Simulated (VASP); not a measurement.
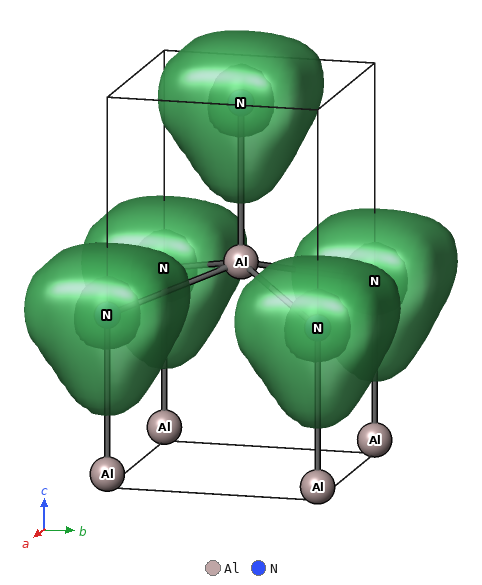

Figure 1: AlN. Isosurface of the electron localisation function at 0.7 (green), seen slightly off an axis. Core shells and regions of very low density are left out. Sticks mark near contacts.

Space group I4mm; a generated structure, not necessarily the stable one; computed pressure about 10 GPa in this cell.

All numbers below come from Kohn-Sham DFT of a periodic cell, PBEsol, VASP PAW PBE potentials, recommended in VASP 6.6.1.

Core electrons are frozen (PAW), and the valence fields are smoothed inside the atomic spheres.

```
Al N
1.0
     1.88913   -1.88913    0.00000
     1.88913    1.88913    0.00000
     0.00000    0.00000    4.91175
Al N
2 2
Direct
  0.00000 0.00000 0.03461
  0.50000 0.50000 0.53461
  0.00000 0.00000 0.44206
  0.50000 0.50000 0.94206
```

### Describe the localisation domains.

At this value the surface marks out two regions on N in which the atom's valence shell and bonds are merged, counted in one cell of 4 atoms. Any copies at cell faces, edges or corners count once.

Values along some short contacts:
Al–N (1.94 Å): the ELF peaks at about 0.85 in the valence shell of N, 0.7 Å from its nucleus, and is about 0.80 at the midpoint. Al–N (2.00 Å): the ELF peaks at about 0.85 between the atoms.

### Metal or insulator at this level of theory?

It is gapped, with a Kohn–Sham gap of 4.2 eV on the k-point mesh (the band edges may lie off the mesh, which would make the gap smaller).

Cost: the PBEsol single point behind this (4 atoms in its input) needed 16 s of wall time on one MPI rank of Intel Xeon 6975P-C (Granite Rapids). The command was `mpirun -np 1 vasp_std > vasp.out`. The host was shared, so the time is rough.
